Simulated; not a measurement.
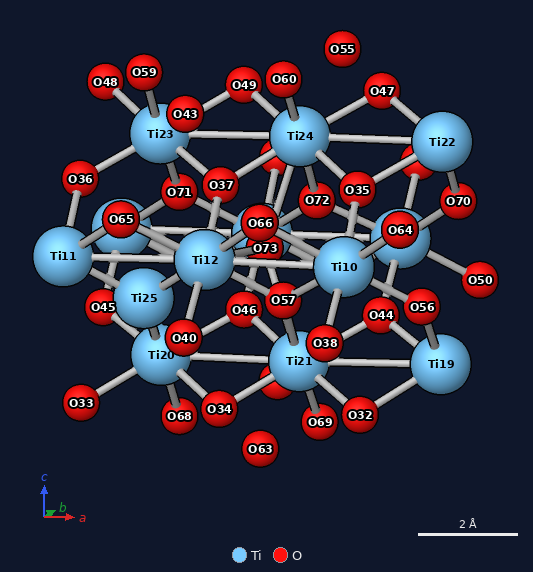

A defect cell of composition Ti$_{25}$O$_{48}$, before the relaxation. The picture is a ball-and-stick view of the atoms within 5.0 Å of the atom that moves most (axes of the cell of the calculation, reduced to other axes (origin shifted)), seen slightly off an axis. Lengths and directions refer to the drawn axes.

The calculation used an electronic-structure code, DFT, PBEsol, PAW, plane waves.

Settings: plane-wave cutoff 420 eV; k-point mesh 1 × 1 × 1; mesh shifted by (0.25, 0.25, 0.25); collinear spin; atoms relaxed in a fixed cell; force threshold 0.03 eV/Å; at most 80 steps.

```
Ti O
1.0
     9.18283    0.00000    0.00000
     0.00000    9.18283    0.00000
     0.00000    0.00000    8.81661
Ti O
25 48
Direct
  0.99998 0.00165 0.00719
  0.99867 0.00026 0.33093
  0.99892 0.00060 0.66831
  0.99956 0.50005 0.00185
  0.00205 0.50100 0.33386
  0.00160 0.50007 0.67001
  0.49987 0.99919 0.00053
  0.49984 0.99985 0.32968
  0.50059 0.00198 0.66767
  0.49993 0.49717 0.00630
  0.49854 0.50016 0.33519
  0.49693 0.50304 0.67385
  0.25025 0.25091 0.16742
  0.25184 0.25154 0.49839
  0.25272 0.24936 0.83773
  0.24725 0.75153 0.16369
  0.25026 0.74972 0.50364
  0.25048 0.74400 0.83213
  0.75262 0.25427 0.16720
  0.74919 0.25461 0.49952
  0.75057 0.25076 0.82890
  0.74968 0.75226 0.17151
  0.74840 0.74953 0.49732
  0.74714 0.75409 0.83213
  0.59645 0.40027 0.50027
  0.15110 0.15390 0.00366
  0.15338 0.15306 0.33399
  0.14988 0.15225 0.66503
  0.15382 0.65266 0.00186
  0.15304 0.65198 0.33040
  0.15260 0.65323 0.66558
  0.65120 0.14854 0.00229
  0.65257 0.15421 0.33487
  0.65497 0.15065 0.66467
  0.65204 0.65171 0.99613
  0.65637 0.65453 0.33155
  0.65009 0.65146 0.66911
  0.34846 0.34534 0.00278
  0.34675 0.34491 0.33277
  0.34393 0.34794 0.66682
  0.34823 0.84825 0.99498
  0.34612 0.84637 0.33115
  0.34725 0.84793 0.66949
  0.84405 0.34709 0.99830
  0.84651 0.34413 0.33318
  0.84718 0.34944 0.67020
  0.84660 0.84882 0.00022
  0.85205 0.84782 0.33728
  0.84730 0.85187 0.66973
  0.09784 0.40070 0.16420
  0.09753 0.40099 0.49954
  0.09926 0.40056 0.83212
  0.09823 0.89962 0.16480
  0.10150 0.90467 0.50173
  0.09793 0.90659 0.83537
  0.59786 0.40201 0.16515
  0.59640 0.40547 0.83392
  0.59653 0.90368 0.16736
  0.59686 0.90474 0.50111
  0.60007 0.89914 0.83371
  0.40022 0.09894 0.16703
  0.40046 0.09884 0.49895
  0.40014 0.09794 0.83419
  0.40274 0.59769 0.16763
  0.40271 0.59975 0.50015
  0.40216 0.60259 0.83223
  0.90719 0.09687 0.16552
  0.90231 0.09925 0.50024
  0.90010 0.09710 0.83618
  0.90207 0.60101 0.16723
  0.90370 0.60026 0.49945
  0.90021 0.59188 0.82928
  0.75303 0.50125 0.74599
```

Q: Where does the relaxation end?

A: The energy falls by 22.333 eV per cell of the calculation in 24 geometry steps. The largest force component goes from 3.9 to 0.011 eV/Å. The largest move is that of O73, 2.87 Å along [−3 −2 −1]. Largest moves by element: O 2.87 Å, Ti 2.13 Å. The lattice vectors keep their values. Near-neighbour distances that change, for instance: O72–O73 1.749 → 4.655 Å, Ti24–O73 2.443 → 4.734 Å, Ti11–O73 4.310 → 2.096 Å, Ti6–O73 2.379 → 4.277 Å. New near contacts form: Ti11–O73 (4.31 → 2.10 Å), Ti19–Ti25 (3.53 → 2.90 Å), Ti20–O73 (3.14 → 2.10 Å), Ti25–O33 (2.74 → 1.92 Å). Near contacts open: Ti12–Ti25 (2.02 → 3.70 Å), Ti21–O73 (2.41 → 3.63 Å), Ti24–O73 (2.44 → 4.73 Å), Ti6–O73 (2.38 → 4.28 Å). Bond angles that change, for instance: Ti11–Ti25–Ti20 131.2° → 92.3°, Ti10–O56–Ti19 132.4° → 122.6°, Ti11–O56–Ti19 130.0° → 139.6°. The program noted that the starting moments weren't kept. Cost: 67 s on 1 × NVIDIA GB300 Max-Q with 8 threads of Arm Neoverse-V2, peak memory 2 GiB.

The end point in the same view:

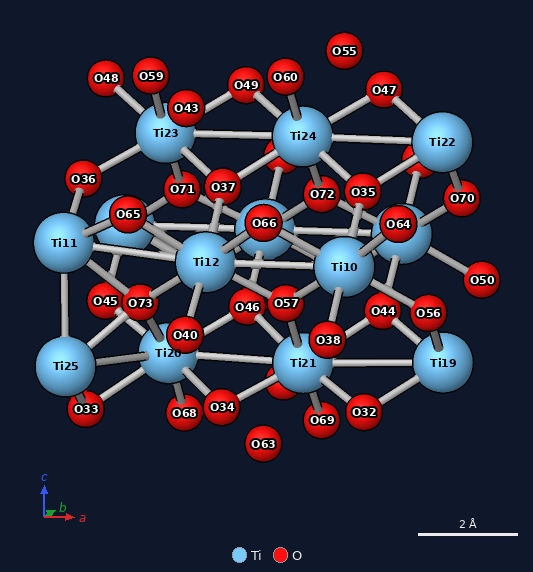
